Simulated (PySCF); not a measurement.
# C₃H₆O₂ (Propanoic Acid): what the fields show

Input

```
{"job": {"kind": "uv", "xc": "PBE0", "basis": "def2-SVPD", "nstates": 4, "ntriplets": 0, "tda": true}, "charge": 0, "multiplicity": 1}
C     -1.293275     0.312529     0.209230
C     -0.225493    -0.717564    -0.163538
C      1.147570    -0.156710     0.104980
O      1.876228    -0.481277     1.002657
O      1.481648     0.789892    -0.783006
H     -2.282677    -0.092137     0.012910
H     -1.224390     0.564788     1.264741
H     -1.163235     1.218658    -0.377010
H     -0.350084    -1.625272     0.426528
H     -0.301386    -0.955771    -1.225019
H      2.356791     1.153546    -0.576329
```

Launched as:

```sh
OMP_NUM_THREADS=1 python ens_run.py task.json out
```

Geometry: GFN2-xTB.

Method: PySCF, PBE0/def2-SVPD, SCF density, gas phase.

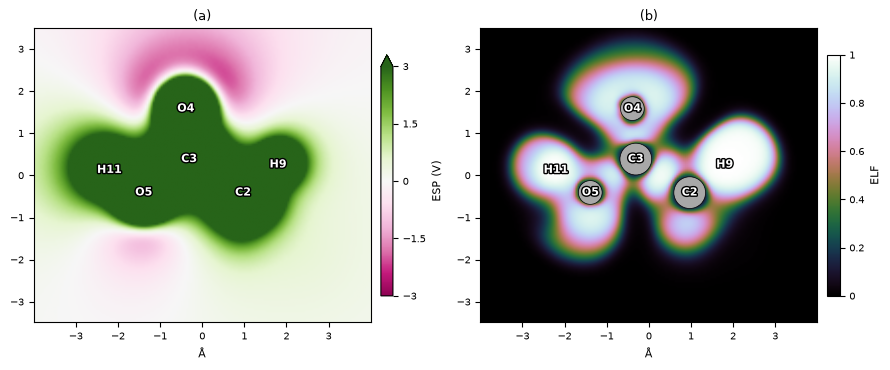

Figure 1. (a) electrostatic potential; (b) ELF on the plane of atoms C3, O5 and H11. Grey discs cover the atomic cores in the ELF map.

> What do the fields say about this system?

Atoms in the plane: C, O and H.
C–O (1.20 Å): the ELF peaks at about 0.85 between the atoms; a short, multiple covalent bond.
C–C (1.51 Å): the ELF peaks at about 0.95 between the atoms: localised, covalent bonding.
O–H (0.97 Å): the ELF climbs to about 1 towards the hydrogen, as it does in any bond to H (a covalent bond by its length).
C–O (1.34 Å): the ELF peaks at about 0.90 between the atoms; a shared but strongly polarised pair.
C–H (1.09 Å): the ELF climbs to about 1 towards the hydrogen: a covalent bond by its length.
The ELF also peaks beside O5 and O4, away from the bonds: lone-pair regions.
In this plane, outside the dense part of the molecule, the potential is most negative (−2.1 V) near O4.

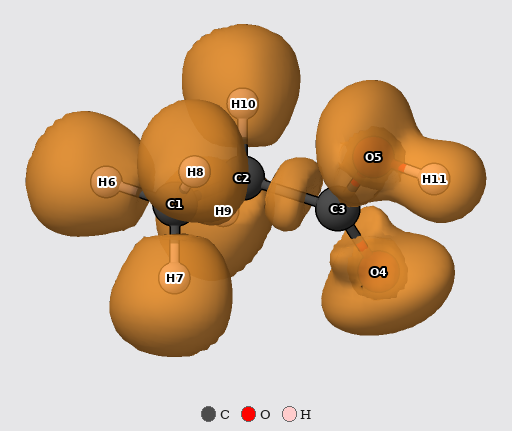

Figure 2. Isosurface of the ELF at 0.75 (orange), seen from one side. Only the valence region is drawn (cores and ρ < 0.01 e/Å³ removed).

> What do the ELF domains correspond to?

The surface consists of two regions between bonded C–C atoms (shared pairs), five regions around hydrogen nuclei, one region on O in which the atom's valence shell and bonds are merged and one joined region spread over several atoms (H, O), in which their bonds and any lone pairs are merged.

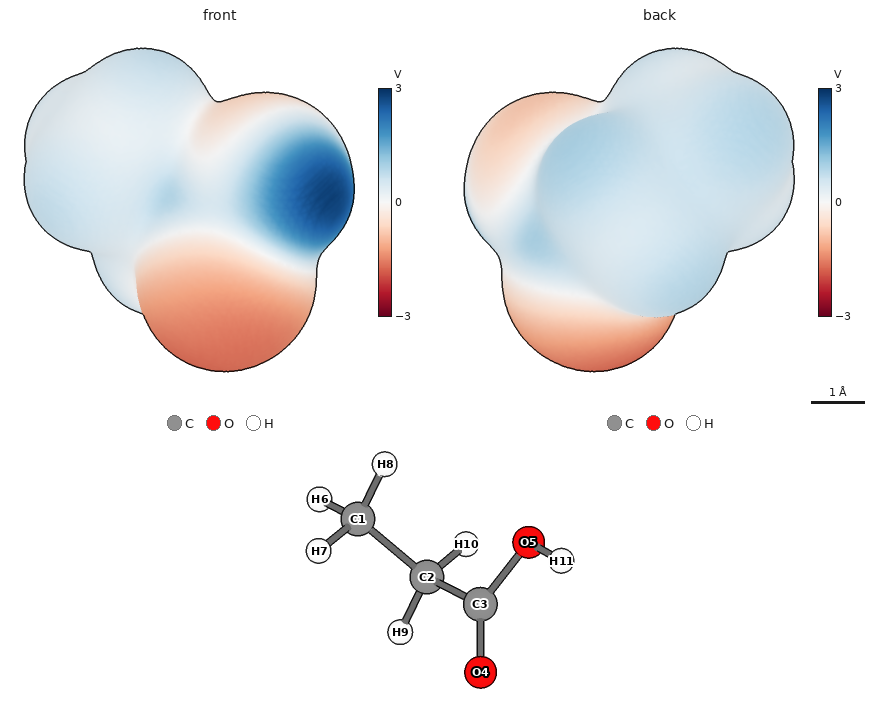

Figure 3. The molecular electrostatic potential painted on the density surface at 0.002 e/bohr³, seen from the front and from behind; the colour scale runs from red (negative) to blue (positive). The bare structure is drawn below in the same view.

> Which sites attract a positive test charge, and which a negative one?

A positive charge is drawn to the negative regions and a negative charge to the positive ones. The most negative region (about −1.7 V) lies over O4, the most positive (about +2.7 V) over H11. O4 is a likely acceptor of a hydrogen bond.

> What dipole moment does the calculation give?

Its dipole moment is 1.97 D.

Time and hardware: the PySCF run behind this (11 atoms in its input) took 18 s of wall time on one thread of Arm Neoverse N1, with a peak memory of 0.64 GiB. The host was shared with other jobs.
